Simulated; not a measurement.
Te₂Pt (space group P-3m1, No. 164). Coordinates: the input geometry of an electronic-structure calculation (not necessarily at equilibrium); the starting structure was generated, so it need not be a known form of this composition.

```cif
data_structure
_symmetry_space_group_name_H-M 'P-3m1'
_symmetry_Int_Tables_number 164
_cell_length_a 4.0382
_cell_length_b 4.0382
_cell_length_c 5.3110
_cell_angle_alpha 90.000
_cell_angle_beta 90.000
_cell_angle_gamma 120.000
_cell_volume 75.00
loop_
_atom_site_label
_atom_site_type_symbol
_atom_site_symmetry_multiplicity
_atom_site_Wyckoff_symbol
_atom_site_fract_x
_atom_site_fract_y
_atom_site_fract_z
_atom_site_occupancy
Pt1 Pt 1 a 0.00000 0.00000 0.00000 1
Te1 Te 2 d 0.33333 0.66667 0.25685 1
```

Describe how the polyhedra about Pt are linked (bonds: Pt–Te below 3 Å).

Pt: PtTe6 octahedron, sharing edges with six neighbours.

They form layers of edge-sharing octahedra parallel to (001).

Centre to centre across a shared edge: 4.04 Å.

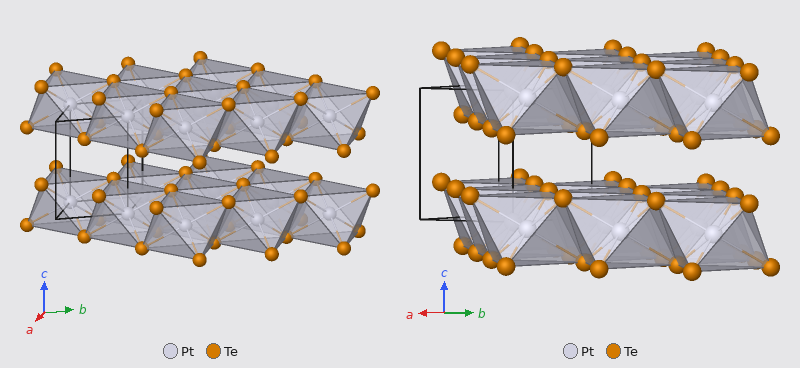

Polyhedra are drawn about Pt (bonds: Pt–Te below 3 Å); other atoms are plain spheres. Two views of the same piece.

Time and hardware: the HSE06 single point behind this (3 atoms in its input) took 73 s of wall time on 4 threads (processor not recorded). The command was `dft run input.yaml --threads 4 --pin off --max-ram 3686MiB --backend cpu --events-out ev --progress --plain --runs-dir out`. The program was a development build.
